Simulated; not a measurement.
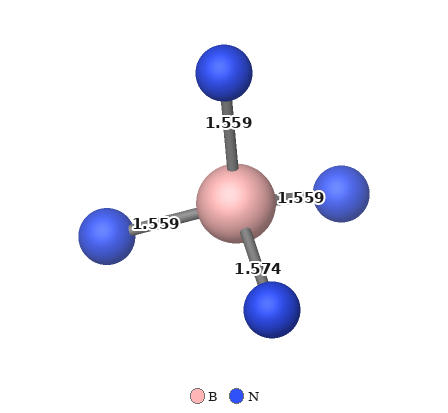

The surroundings of site B1 (at 0.333, 0.667, 0.000) in BN (P6_3mc), with bond lengths in Å.

Origin of the cell: the geometry relaxed with DFT, PBEsol, plane waves, PAW; the starting structure was generated, so it need not be a known form of this composition.

```yaml
crystal:
  lattice:
    - [2.54098, 0.00000, 0.00000]
    - [-1.27049, 2.20056, 0.00000]
    - [0.00000, 0.00000, 4.20329]
  atoms:
    - { symbol: B, position: [0.33333, 0.66667, 0.00027] }
    - { symbol: B, position: [0.66667, 0.33333, 0.50027] }
    - { symbol: N, position: [0.33333, 0.66667, 0.37473] }
    - { symbol: N, position: [0.66667, 0.33333, 0.87473] }
```

Bond valence s = exp((R0 − d)/b), R0 fitted to published crystal structures with b = 0.37 Å; R0 in Å: B3+–N 1.483.

Calculate the bond-valence sum of B1 from the bonds drawn.

Answer. 3 × 0.814 + 1 × 0.782 = 3.22 v.u., against a formal valence of 3: overbonded (bonds short for this ion) by 0.22.

And over the whole structure?

Answer.
```csv
site,"x, y, z",formal valence,bond-valence sum,difference
B1,"0.333, 0.667, 0.000",+3,3.46,0.46
N1,"0.333, 0.667, 0.375",−3,3.46,0.46
```

These sums include all anions within 5 Å. The global instability index (root mean square of the differences over all atoms) is 0.46 v.u.: above 0.2, which by the usual rule of thumb marks a strained structure, or a parameter that doesn't suit the bond.

Time and hardware: a run of the PBEsol relaxation behind this (4 atoms in its input) took 9.1 s of wall time on 2 threads of Intel Xeon Platinum 8375C (Ice Lake), with a peak memory of 0.36 GiB. Launch command: `dft run input.yaml --threads 2 --pin off --max-ram 2211MiB --backend cpu --events-out ev --progress --plain --runs-dir out`. The host was shared with other jobs. The program was a development build.
